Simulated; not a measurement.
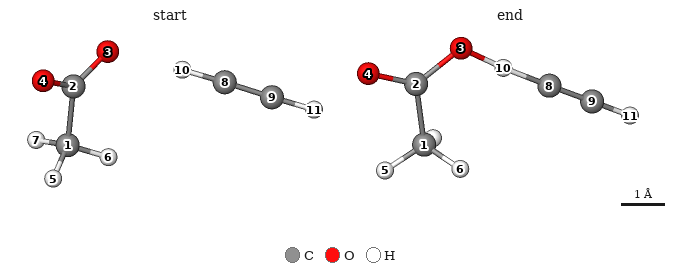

The structure of C4H5O2 (charge −1) before (left) and after (right) a relaxation, at one scale.

Style: ball-and-stick. Shown at a tilt.

The run prepares the start of a later molecular dynamics calculation, from a guessed geometry.

These are results of an electronic-structure code, UKS B3LYP/STO-3G, not measurements.

Input file:
```yaml
crystal:
  periodic: [false, false, false]
  atoms:
    - { symbol: C, position_ang: [-0.2274, 0.5801, -1.671] }
    - { symbol: C, position_ang: [1.0022, -0.3646, -1.37] }
    - { symbol: O, position_ang: [0.8331, -1.1871, -0.4515] }
    - { symbol: O, position_ang: [2.0016, -0.2018, -2.0793] }
    - { symbol: H, position_ang: [0.1144, 1.5057, -2.1314] }
    - { symbol: H, position_ang: [-0.7733, 0.7977, -0.753] }
    - { symbol: H, position_ang: [-0.8963, 0.067, -2.3629] }
    - { symbol: C, position_ang: [-0.3021, -0.4804, 2.1804] }
    - { symbol: C, position_ang: [-0.7367, -0.1192, 3.2333] }
    - { symbol: H, position_ang: [0.0766, -0.7863, 1.2315] }
    - { symbol: H, position_ang: [-1.0922, 0.1889, 4.1738] }
total_charge: -1
magnetization:
  spin_polarized: true
basis:
  gaussian: { orbitals: STO-3G }
hamiltonian:
  xc: b3lyp
relax:
  f_tol: 0.02
  max_steps: 40
output:
  orbitals: {}
```

Launched with:
```bash
dft run input.yaml --threads 1 --pin off --max-ram 2048MiB --backend cpu --events-out ev --progress --plain --runs-dir out
```

### Summarise the run.

The energy falls by 139.1 kJ/mol in 23 accepted moves (30 points after the start). Largest force component: 5.1 eV/Å at the start, 0.01 eV/Å at the end. The line search rejected the trial steps at points 10, 16, 17, 19, 20, 28, 29 of the run, counted from 0. The forces were under the threshold at step 15 (counted from 0), but the run went on from there. The largest move after the best rigid fit is that of H7, 1.35 Å. Largest moves by element: H 1.35 Å, O 0.58 Å, C 0.52 Å. Near-neighbour distances that change, for instance: O3–H10 1.888 → 1.254 Å, C8–H10 1.066 → 1.317 Å, C2–O3 1.244 → 1.343 Å, C1–C2 1.580 → 1.621 Å. New bonds form: O3–H10 (1.89 → 1.25 Å). Among the angles between lasting bonds that change: O3–C2–O4 128.3° → 125.1°, C2–C1–H7 108.5° → 111.0°, C1–C2–O4 116.2° → 118.6°. Among other motions, groups turn about C1–C2 by about 25°.

Limits of the set-up: STO-3G is a minimal basis, so the numbers are rough.

Timing: the B3LYP/STO-3G relaxation behind this (11 atoms in its input) took 1.8 min of wall time on one thread of Arm Neoverse V1, with a peak memory of 0.13 GiB. The host was shared, so the time is rough. The program was a development build.
